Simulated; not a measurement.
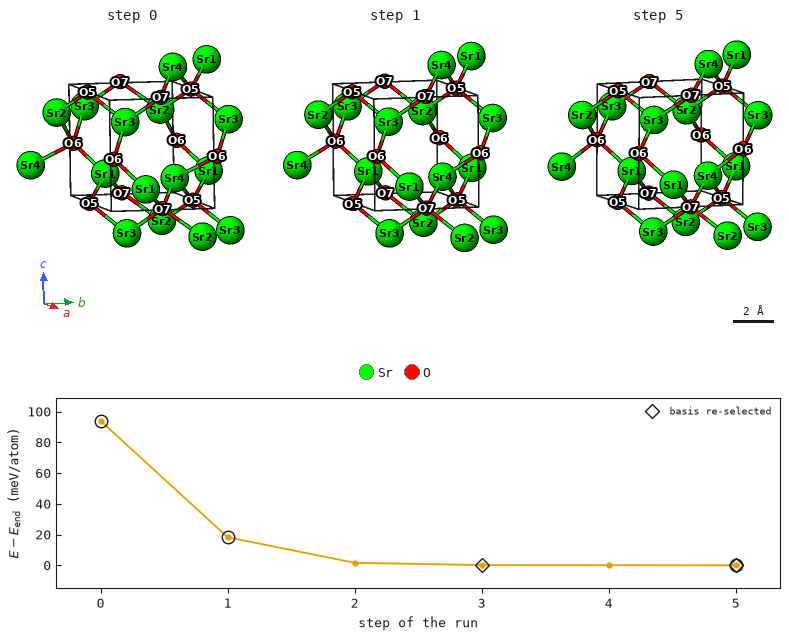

Frames of a relaxation of a crystal of Sr4O3 (a generated structure, set up in P1) (coarse preliminary run), marked on the history of the run. Style: ball-and-stick. Shown: the cell of the calculation, reduced to other axes, slightly off an axis. Lengths and directions refer to the drawn axes.

The calculation used an electronic-structure code, DFT PBE, scalar-relativistic, plane waves, PAW. Set-up: plane-wave cutoff 420 eV; k-point mesh 2 × 2 × 2; occupations gaussian; smearing width 0.1 eV; no spin polarisation; cell and atoms relaxed; force threshold 0.025 eV/Å; at most 60 steps.

**Describe the path.**

Over 3 accepted moves (5 points after the start) the energy falls by 94.0 meV per atom. The largest force component goes from 1.8 to 0.00096 eV/Å. Pressure: 2.25 GPa at the start and 0.01 GPa at the end. At 2 points the geometry stayed and the basis and grid were re-selected for the new cell (energy shift of 1.5 meV per atom at most each time). The atom that moves furthest relative to the cell is Sr4 (0.28 Å roughly along +b). By element the largest moves are Sr 0.28 Å, O 0.25 Å. Cell: a 5.587 → 5.700 Å (+2.0 %), b 5.682 → 5.717 Å (+0.6 %), c 5.695 → 5.724 Å (+0.5 %), α 91.8° → 90.0°, β 92.5° → 90.0°, γ 90.5° → 90.0°. Volume +3.3 %. Some distances before and after: Sr1–Sr2 3.530 → 3.871 Å, Sr4–O7 2.175 → 2.441 Å, Sr2–O5 2.239 → 2.440 Å, Sr3–O7 2.310 → 2.440 Å. Bond angles that change, for instance: O5–Sr4–O6 96.8° → 111.6°, Sr2–O6–Sr3 93.4° → 104.6°, Sr2–O6–Sr4 101.5° → 111.8°. The space group (tolerance 0.01 Å) goes from P1 (No. 1) to P-42m (No. 111). Energy changes below include the shifts from bases selected anew. From step 0 to 1: Sr4 moves most (0.20 Å), volume +2.0 %, energy −75.7 meV per atom. From step 1 to 5: O6 moves most (0.14 Å), volume +1.3 %, energy −18.3 meV per atom.

| step | E − E(0), meV/atom | largest force component, eV/Å | pressure, GPa | volume, Å³/atom | note |
| --- | --- | --- | --- | --- | --- |
| 0 | 0.00 | 1.7504 | 2.25 | 25.790 |  |
| 1 | -75.73 | 0.4854 | 0.62 | 26.305 |  |
| 2 | -92.35 | 0.0235 | 0.02 | 26.570 |  |
| 3 | -93.84 | 0.0230 | 0.11 | 26.570 | same geometry, new basis |
| 4 | -93.91 | 0.0009 | 0.01 | 26.648 |  |
| 5 | -94.01 | 0.0010 | 0.01 | 26.648 | same geometry, new basis |

The PBE cell relaxation behind this (7 atoms in its input) took 18 s (wall time) on one thread of Arm Neoverse V2, with a peak memory of 0.38 GiB. The command was `dft run input.yaml --threads 1 --pin off --max-ram 2048MiB --backend cpu --events-out ev --progress --plain --runs-dir out`. The host was shared, and the program was a development build.
